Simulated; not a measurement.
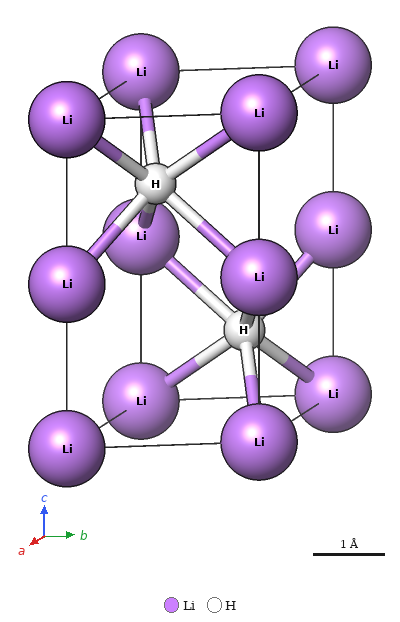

Fig. 1: The input geometry (ball-and-stick view of the cell of the calculation, seen slightly off an axis).

# Run report: LiH, phonon calculation

LiH (P6₃/mmc, 4 atoms in the cell), computed with DFT, PBEsol, plane waves, PAW, no spin polarisation.

The structure was built on a prototype by a generator. The geometry comes from this level: PBEsol.

Input file
```yaml
crystal:
  lattice:
    - [2.7604204114, 0.0, 0.0]
    - [-1.3802102057, 2.3905942014, 0.0]
    - [0.0, 0.0, 4.8606738963]
  atoms:
    - { symbol: Li, position: [0.0, 0.0, 0.0] }
    - { symbol: Li, position: [0.0, 0.0, 0.5] }
    - { symbol: H, position: [0.3333333333, 0.6666666667, 0.25] }
    - { symbol: H, position: [0.6666666667, 0.3333333333, 0.75] }
kpoints:
  mp_grid: { grid: [9, 9, 4] }
hamiltonian:
  xc: pbesol
scf:
  occupations: { method: fixed }
phonons:
  method: dfpt
  dielectric: true
  qpoints: [[0, 0, 0]]
  rigid_motions: translations
```

Run on 2 threads of Intel Xeon @ 2.50GHz (Skylake/Cascade Lake), 189 GiB of memory available, shared host.

Command:
```bash
dft run input.yaml --threads 2 --pin off --max-ram 2211MiB --backend cpu --events-out ev --progress --plain --runs-dir out
```

What the program printed
```
Engine: dft, x86_64-unknown-linux-gnu
Pseudopotentials: kind: paw
Pseudopotential: Li, paw, valence charge 3, recommended cutoff 420 eV (normal), Li.paw
Pseudopotential: H, paw, valence charge 1, recommended cutoff 420 eV (normal), H.paw
Functional definition: PBEsol
  exchange = pbesol_x
  correlation = pbesol_c
Crystal: 4 atoms, lattice volume = 32.076 Å³
Basis set: ecut = 420 eV, 647 PW (Γ), exchange–correlation on 40×40×72 points (8 copies of the dense FFT grid, shifted against one another)
Bands: 8, of which v1, the nominal top of the filled ones, is band 4 counted from 1 (3 counted from 0)
Symmetry: 24 space group operations
k-points: 95 of 324 (irreducible under 2 space group operations, time reversal used)
Non-local potential: Li, projectors of the file, l = 0: 3, l = 1: 2, l = 2: 1
Non-local potential: H, projectors of the file, l = 0: 2, l = 1: 1
PAW form: soft (Blöchl's): semilocal exchange-correlation on the pseudo side does not see the compensation charge
PAW one-centre angular grid: Li, 110 points (default); XC on 64 Gauss nodes
PAW one-centre angular grid: H, 110 points (default); XC on 64 Gauss nodes
Initial density: superposition of atomic densities (neutral atoms: chi_scale 0, normalization atom), corrected by the library's trained network
Initial wavefunctions: pseudopotential atomic-orbital guess
Functional: x = pbesol(κ = 0.804, μ = 0.12345679012345678), c = pbesol(β = 0.046)
SCF iter   1: F=—  HF=-438.797305 eV  |F-HF|=—  |Δ(HF+E_count)|=         —  Δρ=8.25e-3  dr2=1.57e-2  ethr=1.77e-3  ⟨swp⟩=3.1  Hψ=4181  notcnv=0  defer=185
preconditioner: auto → none  [insulator: Δε(μ)=4.220 eV  Ē_g=10.457 eV  n_scr=2 (ndim 8)  ℏωp=13.1 eV  f_vac=0.000  ε∞_Penn≈2.6]
SCF iter   2: F=—  HF=-438.791553 eV  |F-HF|=—  |Δ(HF+E_count)|=   5.75e-3  Δρ=2.78e-3  dr2=1.71e-3  ethr=1.96e-4  ⟨swp⟩=1.0  Hψ=1523  notcnv=0  defer=182
SCF iter   3: F=—  HF=-438.790811 eV  |F-HF|=—  |Δ(HF+E_count)|=   7.41e-4  Δρ=9.72e-5  dr2=1.09e-6  ethr=2.14e-5  ⟨swp⟩=2.5  Hψ=1150  notcnv=0  defer=168
SCF iter   4: F=—  HF=-438.790811 eV  |F-HF|=—  |Δ(HF+E_count)|=   3.89e-7  Δρ=1.52e-5  dr2=2.89e-8  ethr=1.36e-8  ⟨swp⟩=2.0  Hψ=1070  notcnv=0  defer=2
SCF iter   5: F=—  HF=-438.790811 eV  |F-HF|=—  |Δ(HF+E_count)|=   4.71e-8  Δρ=1.13e-6  dr2=2.19e-10  ethr=3.61e-10  ⟨swp⟩=2.0  Hψ=1137  notcnv=0  defer=2
SCF iter   6: F=-438.790811 eV  HF=-438.790811 eV  |F-HF|=1.02e-12  |Δ(HF+E_count)|=  1.01e-11  Δρ=8.88e-8  dr2=7.82e-13  ethr=1.25e-12  ⟨swp⟩=5.6  Hψ=3541  notcnv=0
SCF 1 converged in 6 iterations: F = -438.790811 eV  dr2 = 7.82e-13
  greatest PAW one-centre occupation: 1.000 electrons in one spin orbital (limit 2), on the Li atom at site 0 (counted from 0), in its partial waves of l = 0
NSCF: frozen V_eff on 4 k-points
DFPT response loops at Γ: preconditioner auto → none (the input reference at scf.mixing.eps_inf says where Resta's filter doesn't serve); β = 0.50; Broyden in place of MSR1
── the response to a field inside a basis, on 10×10×4 k-points: an SCF that follows is theirs, and a resumed run solves both again ──
Bands: 5, of which v1, the nominal top of the filled ones, is band 4 counted from 1 (3 counted from 0)
k-points: 60 of 400 (irreducible under 8 space group operations)
Initial density: handed on by an earlier stage of this run
Initial wavefunctions: pseudopotential atomic-orbital guess (no wavefunctions were taken with the density)
Eigensolver: Dense (60 Hₖ)
SCF iter   1: F=—  HF=-438.791539 eV  |F-HF|=—  |Δ(HF+E_count)|=         —  Δρ=2.51e-4  dr2=2.78e-6  ethr=1.00e-1
preconditioner: auto → none  [insulator: Δε(μ)=4.306 eV  Ē_g=7.661 eV  n_scr=2 (ndim 8)  ℏωp=13.1 eV  f_vac=0.000  ε∞_Penn≈3.9]
SCF iter   2: F=—  HF=-438.791543 eV  |F-HF|=—  |Δ(HF+E_count)|=   4.12e-6  Δρ=1.26e-4  dr2=6.91e-7  ethr=3.47e-8
SCF iter   3: F=-438.791544 eV  HF=-438.791544 eV  |F-HF|=1.68e-9  |Δ(HF+E_count)|=   1.54e-6  Δρ=4.19e-6  dr2=8.43e-10  ethr=8.64e-9
SCF 1 converged in 3 iterations: F = -438.791544 eV  dr2 = 8.43e-10
  greatest PAW one-centre occupation: 1.000 electrons in one spin orbital (limit 2), on the Li atom at site 1 (counted from 0), in its partial waves of l = 0
DFPT response loops at Γ: mixed as the last ones told, above
SCF converged after 6 iterations
Free energy (F): -438.790811 eV
Harris-Foulkes:  -438.790811 eV  (|F-HF|=1.02e-12)
Internal energy: -438.790811 eV  (E = F + TS)
E sigma→0 (E₀):  -438.790811 eV
Fermi energy:    0.678623 eV
--- Per-component energies (eV) ---
  E_band       = -178.275946
  E_kinetic    = 71.386734
  E_local      = -249.762841  (includes V_loc(G=0)·N_el)
  E_nonlocal   = -63.449125
  E_hartree    = 69.830464
  E_xc         = -39.594068
  E_vxc        = -51.500811  (∫ρ·V_xc dr)
  E_paw        = -40.149672  (= ΣΔE_a)
  E_vpaw       = -24.608714  (= ΣTr[D̂ρ^β])
  E_aug_tail   = -0.002124  (compensation charges beyond the density's cutoff)
  E_ewald      = -187.050179
  E_smearing   = -0.000000  (= −TS)
  E_closure    = 0.000000  (closes the sum)
  Σ components = -438.790811   (vs F -438.790811, Δ=0.00e0)
--- Band table (eV; the first three rows and the last of 95) ---
  k-point 0: bands = ["-43.0671", "-42.9930", "-4.7174", "-2.4287", "5.0711", "15.3616", "16.6865", "17.1763"]
  k-point 1: bands = ["-43.0563", "-43.0039", "-4.4774", "-2.9170", "6.2162", "12.9401", "15.6815", "17.5334"]
  k-point 2: bands = ["-43.0301", "-43.0301", "-3.8054", "-3.8054", "9.0675", "9.0675", "16.5525", "16.5525"]
  k-point 94: bands = ["-42.9929", "-42.9929", "-1.2976", "-1.2976", "6.9364", "6.9364", "9.2045", "9.2045"]
--- Phonons (Γ-DFPT): 4 representative perturbations + reference, on 95 of 324 k-points (Σ response iterations 15) ---
  k mesh reduced under 2 symmetry operations, with k and −k counted as one. Each operation leaves every solved perturbation unchanged. A smaller set is not considered because the run solves the response to a homogeneous field
  ASR residual: 3.155e-5 → 0.000e0 eV/Å²; symmetrization residual: 1.391e-6 eV/Å²
  ASR residual per site (eV/Å²): 2.20e-5 2.20e-5 3.15e-5 3.15e-5
  Γ frequencies (cm⁻¹): 0.00 0.00 0.00 131.05 131.05 599.57 637.57 637.57 659.91 736.22 736.22 1062.29
  ε∞ (high-frequency dielectric tensor):
        4.171657    -0.000000    -0.000000
        0.000000     4.171657     0.000000
       -0.000000     0.000000     4.002202
  ε⁰ (static dielectric tensor: ions relaxed, cell fixed):
       11.595010    -0.000000    -0.000000
       -0.000000    11.595010    -0.000000
       -0.000000    -0.000000    11.309159
  ε⁰ − ε∞ (ionic part):
        7.423353    -0.000000    -0.000000
       -0.000000     7.423353    -0.000000
       -0.000000    -0.000000     7.306957
  softest optical mode at Γ: 131.05 cm⁻¹; the repairs (sum rule, projections) moved no ω² at Γ by more than (3.61 cm⁻¹)²
  Born effective charges Z* (e; rows j = field, columns β = displacement):
    site 0:
         0.93041   -0.00000    0.00000
         0.00000    0.93041    0.00000
         0.00000    0.00000    0.95543
    site 1:
         0.93041   -0.00000   -0.00000
         0.00000    0.93041    0.00000
        -0.00000    0.00000    0.95543
    site 2:
        -0.93041    0.00000    0.00000
        -0.00000   -0.93041   -0.00000
         0.00000   -0.00000   -0.95543
    site 3:
        -0.93041    0.00000    0.00000
        -0.00000   -0.93041   -0.00000
         0.00000   -0.00000   -0.95543
  Z* charge neutrality: 2.718e-3 e pre-enforcement
  solved inside a basis spanned on kpoints, on 10×10×4 k-points, its susceptibility summed on 14×14×8: ε∞ is read to err by 1.3e-2, Z* by 6.9e-3 e (field_mesh: kpoints solves on kpoints); Z* is corrected for what the basis lacks
  optical modes at Γ without the LO–TO term, one row a degenerate level:
      ω (cm⁻¹)  modes    IR ((D/Å)²/amu)
        131.05      2             0.0000
        599.57      1             0.0000
        637.57      2            90.7628
        659.91      1            47.8547
        736.22      2             0.0000
       1062.29      1             0.0000
  optical modes at Γ + LO–TO along q̂ = [1.0000, 0.0000, 0.0000]:
      ω (cm⁻¹)  modes    IR ((D/Å)²/amu)
        131.05      2             0.0000
        599.57      1             0.0000
        637.57      1            45.3814
        659.91      1            47.8547
        736.22      2             0.0000
       1062.29      1             0.0000
       1062.95      1            45.3814
  optical modes at Γ + LO–TO along q̂ = [0.0000, 1.0000, 0.0000]:
      ω (cm⁻¹)  modes    IR ((D/Å)²/amu)
        131.05      2             0.0000
        599.57      1             0.0000
        637.57      1            45.3814
        659.91      1            47.8547
        736.22      2             0.0000
       1062.29      1             0.0000
       1062.95      1            45.3814
  optical modes at Γ + LO–TO along q̂ = [0.0000, 0.0000, 1.0000]:
      ω (cm⁻¹)  modes    IR ((D/Å)²/amu)
        131.05      2             0.0000
        599.57      1             0.0000
        637.57      2            90.7628
        736.22      2             0.0000
       1062.29      1             0.0000
       1109.30      1            47.8547
--- Phonons (arbitrary-q DFPT): 1 explicit q-point ---
  q = [0, 0, 0] (of the zone-centre solve; hermiticity 2.63e-7, symmetrization 1.74e-7): -0.00 0.00 0.00 131.05 131.05 599.57 637.57 637.57 659.91 736.22 736.22 1062.29
  sum rule: each row above includes the acoustic sum rule's correction from the zone centre's row sums; it moved no ω² by more than (2.92 cm⁻¹)²
```

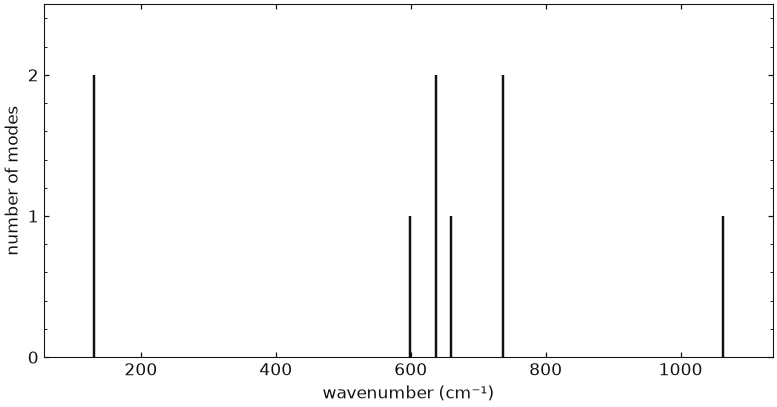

Fig. 2: Optical phonons at the zone centre (no LO–TO term); neighbouring modes closer than 4 cm⁻¹ are counted in one stick. 9 modes from 131 to 1062 cm⁻¹, none imaginary.

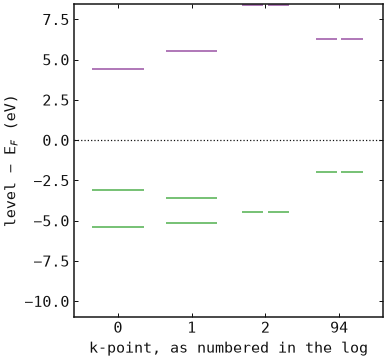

Fig. 3: Kohn–Sham levels near the Fermi level (dotted) at the few k-points that the log prints; levels within 0.02 eV of each other stand side by side. Among these points the highest filled and lowest empty levels are 6.37 eV apart; the gap on the full mesh, 4.30 eV, has an edge at a point that isn't printed.

Results in brief

- outcome: converged
- space group (tolerance 0.01 Å): P6₃/mmc (194)
- electrons treated: 8
- free energy: −438.7908 eV
- Fermi energy: 0.679 eV
- gap on the k-point mesh: 4.30 eV
- ε∞ (xx, yy, zz): 4.17, 4.17, 4.00
- Born charges (mean of the diagonal): Li1, Li2 (0.94 e); H3, H4 (−0.94 e)
- wall time: 33 s (CPU time 47 s)
- peak memory: 0.41 GiB
